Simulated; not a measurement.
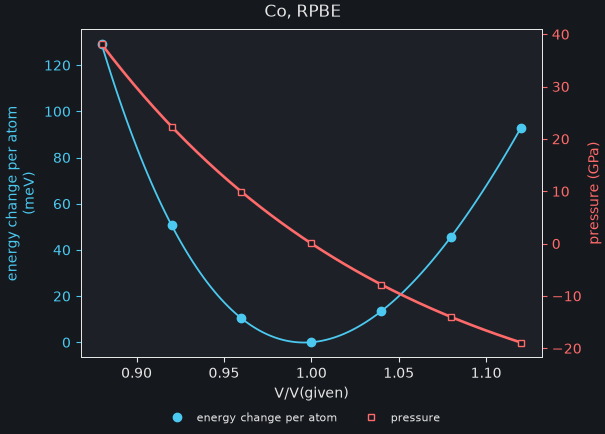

The plot gives the computed energy change per atom and pressure against V/V(given) for Co, space group P6/mmm (No. 191).

Structure:
```
CELL_PARAMETERS angstrom
3.94086 0.00000 0.00000
-1.97043 3.41288 0.00000
0.00000 0.00000 2.41671
ATOMIC_POSITIONS crystal
Co 0.00000 0.00000 0.00000
Co 0.33333 0.66667 0.50000
Co 0.66667 0.33333 0.50000
```

Calculation: plane-wave DFT, scalar-relativistic PAW made under PBE with cores redone for the functional, no dispersion; the given relaxed cell is scaled uniformly, energy at zero smearing counts from the unscaled cell, pressure at the given Fermi-Dirac smearing is positive in compression. Level: RPBE, no spin polarisation.

| setting | value |
| --- | --- |
| wave cutoff | 420 eV |
| smearing width | 0.1 eV |
| k mesh | 12×12×17 |

V(given) is 10.83 Å³/atom.

The numbers behind the figure:

```json
{"V/V(given)": "0.88", "energy change per atom (meV)": "129", "pressure (GPa)": "38.10"}
{"V/V(given)": "0.92", "energy change per atom (meV)": "51", "pressure (GPa)": "22.37"}
{"V/V(given)": "0.96", "energy change per atom (meV)": "10", "pressure (GPa)": "9.90"}
{"V/V(given)": "1.00", "energy change per atom (meV)": "0", "pressure (GPa)": "0.02"}
{"V/V(given)": "1.04", "energy change per atom (meV)": "13", "pressure (GPa)": "-7.82"}
{"V/V(given)": "1.08", "energy change per atom (meV)": "46", "pressure (GPa)": "-14.02"}
{"V/V(given)": "1.12", "energy change per atom (meV)": "93", "pressure (GPa)": "-18.90"}
```

Limits of the calculation: held non-magnetic: a magnetic state may lie lower.

Cost: 7 timed runs behind this (RPBE equation of state; inputs of 3 atoms) took 4.8 to 7.5 s of wall time each (median 5.1 s), on 2 threads (processor not recorded). The program was a development build.
